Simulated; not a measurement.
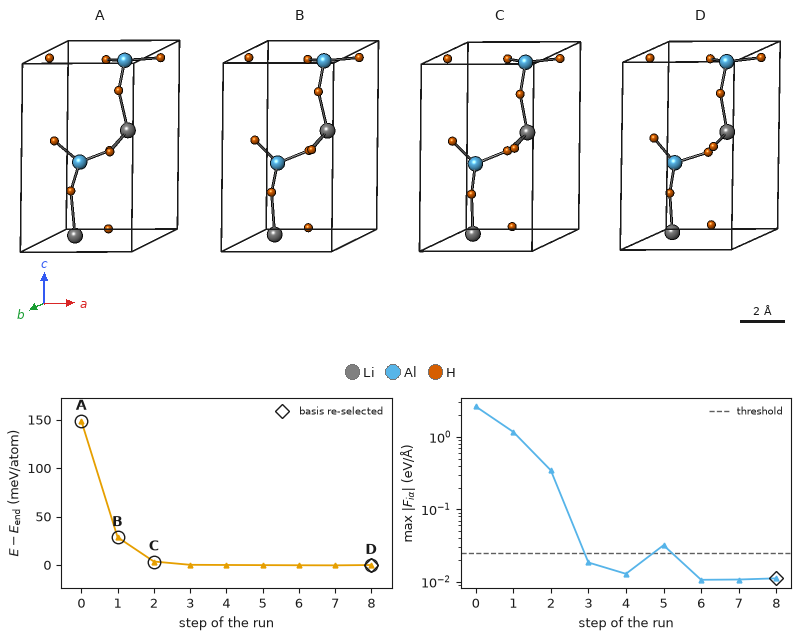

Frames of a relaxation of a crystal of LiAlH₄ (a generated structure, set up in P1) (coarse preliminary run), marked on the history of the run. Style: ball-and-stick. Shown: the cell of the calculation, reduced to other axes, from a free direction. Lengths and directions refer to the drawn axes.

All numbers below come from DFT PBE, scalar-relativistic, plane waves, PAW.

Input file:
```yaml
crystal:
  lattice:
    - [5.3502694913, -0.099736762, 0.0625231149]
    - [2.5282819791, 4.4893420796, -0.0269704305]
    - [0.1442516994, -0.0553238983, 8.8655991926]
  atoms:
    - { symbol: Li, position: [0.3581528449, 0.3430079528, 0.0437940691] }
    - { symbol: Li, position: [0.6574651564, 0.6850872595, 0.5648668261] }
    - { symbol: Al, position: [0.3461014596, 0.3827055762, 0.4351525628] }
    - { symbol: Al, position: [0.6908467476, 0.6362617165, 0.9323158119] }
    - { symbol: H, position: [0.4555269368, 0.2609745539, 0.2693278004] }
    - { symbol: H, position: [0.9382862355, 0.4052305975, 0.0093304385] }
    - { symbol: H, position: [0.3403506131, 0.6124445239, 0.9786593889] }
    - { symbol: H, position: [0.6059410757, 0.9937921305, 0.9558451792] }
    - { symbol: H, position: [0.5466601377, 0.0698583351, 0.5238472904] }
    - { symbol: H, position: [0.340438989, 0.6533932917, 0.4966638316] }
    - { symbol: H, position: [0.9497488548, 0.4053339802, 0.4161466724] }
    - { symbol: H, position: [0.7704809491, 0.5519100821, 0.7627681288] }
basis:
  ecutwfc: 420
kpoints:
  mp_grid: { grid: [4, 4, 2] }
hamiltonian:
  xc: pbe
scf:
  occupations: { method: gaussian, width: 0.1 }
  lower_state_search: "off"
output:
  forces: true
  stress: true
  eigenvalues: true
relax:
  adjacent_minimum: "off"
  f_tol: 0.025
  max_steps: 60
  cell: { stress_tol: 0.25 }
```

Run as
```bash
dft run input.yaml --threads 4 --pin off --max-ram 8192MiB --backend cpu --events-out ev --progress --plain --runs-dir out
```

Question: Describe the path.

Answer: Over 7 accepted moves (8 points after the start) the energy falls by 149 meV per atom. Largest force component: 2.6 eV/Å at the start, 0.011 eV/Å at the end. Pressure: −0.22 GPa at the start and −0.03 GPa at the end. The SCF was repeated once at an unchanged geometry on a basis and grid sized afresh for the cell, which shifted the energy by 0.3 meV per atom at most. H11 moves most relative to the cell: 0.31 Å roughly along [1 −1 1]. By element the largest moves are H 0.31 Å, Al 0.28 Å, Li 0.18 Å. Cell: a 5.152 → 5.156 Å (+0.1 %), b 5.352 → 5.135 Å (−4.0 %), c 8.867 → 8.850 Å (−0.2 %), α 91.6° → 90.5°, β 90.2° → 89.9°, γ 118.3° → 119.3°. Volume −5.0 %. Among the contacts that change: Al3–H11 2.080 → 1.626 Å, Li1–H7 1.467 → 1.821 Å, Al4–H7 1.969 → 1.629 Å, Li1–H6 2.145 → 1.812 Å. New bonds form: Al3–H11 (2.08 → 1.63 Å). Bond angles that change, for instance: Li2–H9–Al3 152.2° → 138.7°, H5–Al3–H10 123.2° → 110.3°, H5–Al3–H9 97.0° → 109.2°. The space group stays P1 (No. 1). From step 0 to 1: H11 moves most (0.19 Å), volume −2.7 %, energy −120 meV per atom. From step 1 to 2: H6 moves most (0.20 Å), volume +0.9 %, energy −25.1 meV per atom. From step 2 to 8: H atoms move most (0.14 Å), volume −3.2 %, energy −3.6 meV per atom.

| step | E − E(0), meV/atom | largest force component, eV/Å | pressure, GPa | volume, Å³/atom | note |
| --- | --- | --- | --- | --- | --- |
| 0 | 0.00 | 2.6451 | -0.22 | 17.927 |  |
| 1 | -120.18 | 1.1773 | -0.16 | 17.444 |  |
| 2 | -145.27 | 0.3464 | -0.01 | 17.593 |  |
| 3 | -148.68 | 0.0185 | -0.06 | 17.496 |  |
| 4 | -148.85 | 0.0129 | -0.06 | 17.421 |  |
| 5 | -149.01 | 0.0320 | -0.03 | 17.295 |  |
| 6 | -149.15 | 0.0107 | -0.03 | 17.164 |  |
| 7 | -149.24 | 0.0108 | -0.02 | 17.036 |  |
| 8 | -148.89 | 0.0112 | -0.03 | 17.036 | same geometry, new basis |

Cost: the PBE cell relaxation behind this (12 atoms in its input) took 18 s of wall time on 4 threads of Arm Neoverse V2, with a peak memory of 0.49 GiB. The host was shared, so the time is rough. The program was a development build.
